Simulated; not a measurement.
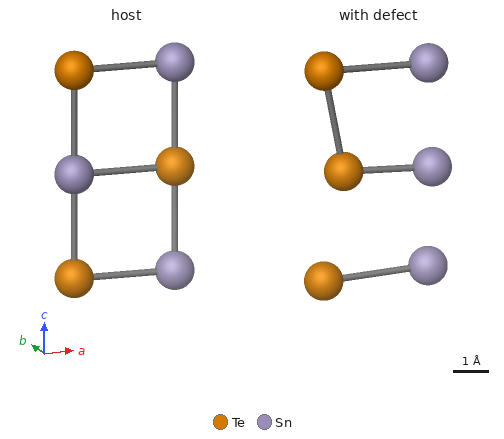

Left: perfect SnTe. Right: the same region with a pair of point defects, after relaxing the atoms in a supercell of 64 sites. Style: ball-and-stick. Shown: the atoms within 4.6 Å of one point, in a slice 4.2 Å thick across the line of sight, slightly off an axis.

Computed with an electronic-structure code, DFT, PBEsol, PAW, plane waves. (plane-wave cutoff 420 eV; k-point mesh 1 × 1 × 1; mesh shifted by (0.25, 0.25, 0.25); collinear spin) Fermi-Dirac smearing of 0.01 eV. The axes drawn are those of the host's conventional cell.

> What kind of defect was made?

A tellurium atom is replaced by tin and a tin atom is replaced by tellurium, the two sites 3.1 Å apart.

The charge state of the cell is 0.

> How does the lattice respond?

In the host the Te atom has 6 Sn at 3.14 Å; the Sn atom ends with 1 Te at 2.74 Å, 5 Sn at 3.00 to 3.17 Å. In the host the Sn atom has 6 Te at 3.14 Å; the Te atom ends with 1 Sn at 2.74 Å, 2 Te at 3.17 Å. Of the host's atoms, a tin atom moves furthest from its site, by 0.19 Å. The Sn atom itself moves about 0.15 Å from where it was put, the exact value depending on how a shift of the host is counted. The Te atom itself moves about 0.55 Å from where it was put, the exact value depending on how a shift of the host is counted. The cell ends without a net magnetic moment.

Time and hardware: the PBEsol relaxation behind this (64 atoms in its input) took 17 s of wall time on one NVIDIA GB200 GPU, with 8 threads of Arm Neoverse V2. Command: `dft run in.yaml --threads 8 --pin off --max-ram 118750MiB --runs-dir r --events-out ev --progress --plain --backend cuda --devices 0, --max-vram 170GiB`. The machine was shared, so the time is rough. The program was a development build.
